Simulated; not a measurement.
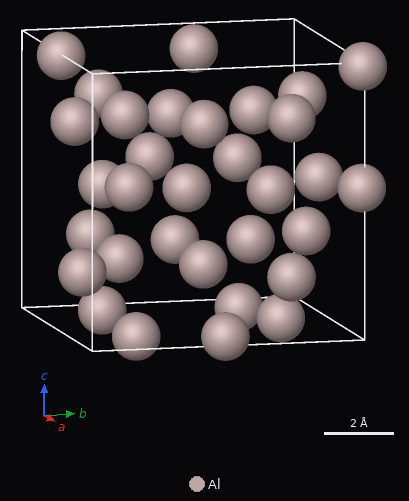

Starting frame of a dynamics run of a 32-atom cell of Al. It starts from the last geometry of an earlier run, with fresh velocities. The picture is a spheres-only view of the simulation cell, seen slightly off an axis.

Computed with an electronic-structure code, DFT PBEsol, scalar-relativistic, plane waves, PAW.

Input
```yaml
crystal:
  lattice:
    - [8.23281, 0.0, 0.0]
    - [0.0, 8.23281, 0.0]
    - [0.0, 0.0, 8.23281]
  atoms:
    - { symbol: Al, position: [0.48849853, 0.01220967, -0.01891022] }
    - { symbol: Al, position: [0.76307232, 0.21709122, 0.00422554] }
    - { symbol: Al, position: [0.78504783, 0.01372189, 0.246637] }
    - { symbol: Al, position: [-0.02289516, -0.00598912, -0.02079702] }
    - { symbol: Al, position: [0.27572551, 0.21843218, 0.02142694] }
    - { symbol: Al, position: [0.5086232, 0.4950644, -0.00995602] }
    - { symbol: Al, position: [0.7403565, 0.75429811, 0.04548954] }
    - { symbol: Al, position: [0.21117596, -0.01534308, 0.26581465] }
    - { symbol: Al, position: [0.506525, 0.22138888, 0.24405686] }
    - { symbol: Al, position: [0.74161976, 0.46885376, 0.25006379] }
    - { symbol: Al, position: [0.48017816, -0.03847526, 0.50335589] }
    - { symbol: Al, position: [0.71863144, 0.20212207, 0.53515706] }
    - { symbol: Al, position: [0.71623317, 0.00298643, 0.77986615] }
    - { symbol: Al, position: [-0.00435381, 0.48481715, 0.02938606] }
    - { symbol: Al, position: [0.25967896, 0.72458213, 0.00923414] }
    - { symbol: Al, position: [0.01566058, 0.24205815, 0.25510076] }
    - { symbol: Al, position: [0.24083724, 0.4948469, 0.25966501] }
    - { symbol: Al, position: [0.48166805, 0.71045873, 0.28969133] }
    - { symbol: Al, position: [-0.03672183, -0.00574394, 0.53851136] }
    - { symbol: Al, position: [0.25480116, 0.22461072, 0.47254394] }
    - { symbol: Al, position: [0.52426307, 0.46455743, 0.49146271] }
    - { symbol: Al, position: [0.77017136, 0.70993582, 0.51405974] }
    - { symbol: Al, position: [0.24857971, -0.03913971, 0.76080519] }
    - { symbol: Al, position: [0.51035502, 0.24140501, 0.76140462] }
    - { symbol: Al, position: [0.76670484, 0.46570815, 0.75968939] }
    - { symbol: Al, position: [-0.00889231, 0.72881792, 0.2326054] }
    - { symbol: Al, position: [0.01352316, 0.46082619, 0.52436929] }
    - { symbol: Al, position: [0.13485222, 0.75164945, 0.52711541] }
    - { symbol: Al, position: [0.03605886, 0.26702559, 0.76194956] }
    - { symbol: Al, position: [0.27254211, 0.47140402, 0.7207662] }
    - { symbol: Al, position: [0.48964388, 0.71940069, 0.75645087] }
    - { symbol: Al, position: [-0.06942887, 0.74389758, 0.79561252] }
basis:
  ecutwfc: 420.0
kpoints:
  mp_grid: { grid: [2, 2, 2] }
hamiltonian:
  xc: pbesol
scf:
  occupations: { method: fermi_dirac, width: 0.1 }
  lower_state_search: "off"
md:
  timestep: 2
  n_steps: 100
  ensemble: npt_langevin
  temperature: 630.0
  initial_velocities: maxwell_boltzmann
  seed: 370386
  friction: 0.005
  pressure: 0.0
  fix_cell: [shape]
```

Run as
```bash
dft run input.yaml --threads 2 --pin off --max-ram 5120MiB --backend cpu --events-out ev --progress --plain --runs-dir out
```

Q: Predict how the run goes.

A: The mean temperature in the second half is 688 K (standard deviation 67 K). The potential energy in the second half lies on average 40.8 meV per atom below the first frame. The mean pressure there is 0.8 GPa. The volume ends −0.5 % from the start. Root-mean-square distances from the starting positions over the second half, with the common drift of all atoms taken out: Al 0.47 Å. That is small against the typical shortest distance between atoms in the first frame, about 2.6 Å: the atoms vibrate about their sites and the arrangement holds.

Along the run (each row but the first and the last is the mean over the interval that it begins):

```json
{"time (fs)": "0.0", "potential energy (meV/atom)": "0.0", "T (K)": "610", "p (GPa)": "-0.1"}
{"time (fs)": "24.0", "potential energy (meV/atom)": "-31.6", "T (K)": "686", "p (GPa)": "-1.0"}
{"time (fs)": "48.0", "potential energy (meV/atom)": "-55.2", "T (K)": "765", "p (GPa)": "-1.1"}
{"time (fs)": "72.0", "potential energy (meV/atom)": "-56.6", "T (K)": "764", "p (GPa)": "-0.3"}
{"time (fs)": "96.0", "potential energy (meV/atom)": "-48.5", "T (K)": "742", "p (GPa)": "0.8"}
{"time (fs)": "120.0", "potential energy (meV/atom)": "-42.6", "T (K)": "753", "p (GPa)": "1.6"}
{"time (fs)": "144.0", "potential energy (meV/atom)": "-35.0", "T (K)": "625", "p (GPa)": "1.3"}
{"time (fs)": "168.0", "potential energy (meV/atom)": "-38.1", "T (K)": "646", "p (GPa)": "0.1"}
{"time (fs)": "192.0", "potential energy (meV/atom)": "-38.9", "T (K)": "631", "p (GPa)": "-0.7"}
```

The paths of the atoms:

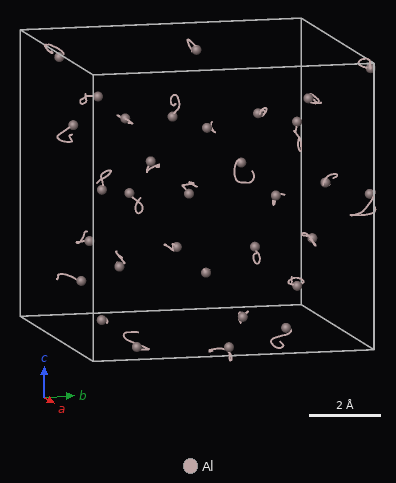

Limits of the set-up: the k-point mesh may be coarse for a cell with partly filled bands.

The PBEsol dynamics run behind this (32 atoms in its input) took 13 min of wall time on 2 threads of Arm Neoverse V2. The host was shared, so the time is rough. The program was a development build.
